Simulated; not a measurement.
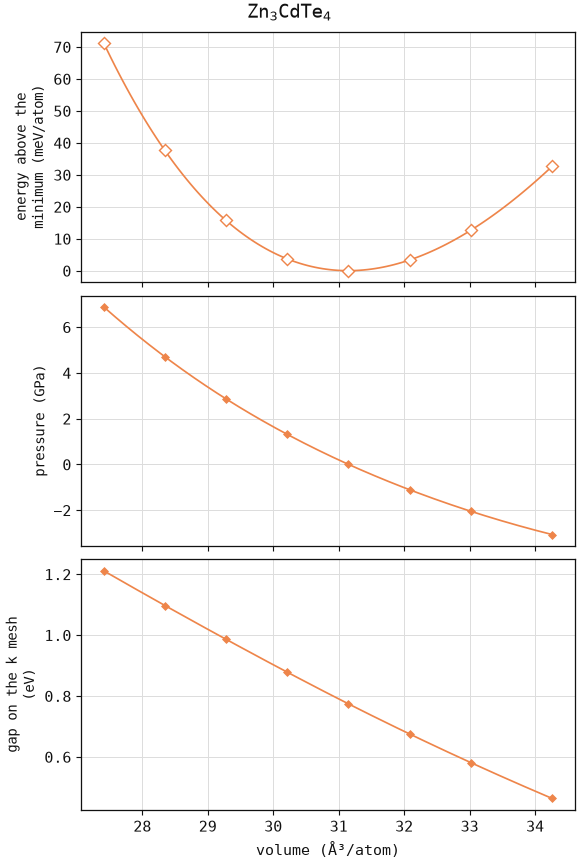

Caption: Energy above the minimum, pressure and gap on the k mesh against volume for Zn₃CdTe₄, space group P3m1 (No. 156) (cell built by us, not taken from a database).

A third-order Birch–Murnaghan fit gives V0 = 31.15 Å³/atom, B0 = 40.1 GPa and B′ = 4.6. The energy above the minimum is 71.2 meV/atom at volume 27.410 Å³/atom and 32.7 meV/atom at 34.263 Å³/atom; the lowest computed point is at volume 31.148 Å³/atom (0.0 meV/atom), and no other minimum shows. The pressure falls from 6.88 GPa at volume 27.410 Å³/atom to −3.07 GPa at 34.263 Å³/atom, and changes sign near 31.1 Å³/atom. The gap on the k mesh stays open and runs from 1.211 eV at volume 27.410 Å³/atom to 0.463 eV at 34.263 Å³/atom.

Method: third-order Birch-Murnaghan fit to density functional energies at scaled volumes of the given relaxed cell, shape and atoms relaxed at each volume (as far as symmetry leaves them free); energies count from the fitted minimum; plane waves with PAW datasets, Γ-centred k mesh. Level: PBE, no spin polarisation.

wave cutoff 420 eV; k mesh 6×6×2; occupations Gaussian; smearing width 0.02 eV.

Cell as given: a = 4.432 Å, b = 4.432 Å, c = 14.649 Å, α = 90.00°, β = 90.00°, γ = 120.00°; 8 atoms.

Keep in mind: a crossing between the sampled k points may be missed; coarse k mesh.

Wall-clock times with 8 atoms in the input, where recorded: PBE cell relaxation, 6.9 s; PBE fixed-volume relaxation (7 runs), 12 to 16 s each. They ran on 4 threads of Intel Xeon 6975P-C (Granite Rapids). Each time covers all that its run computed. The hosts were shared, so the times are rough. The program was a development build.
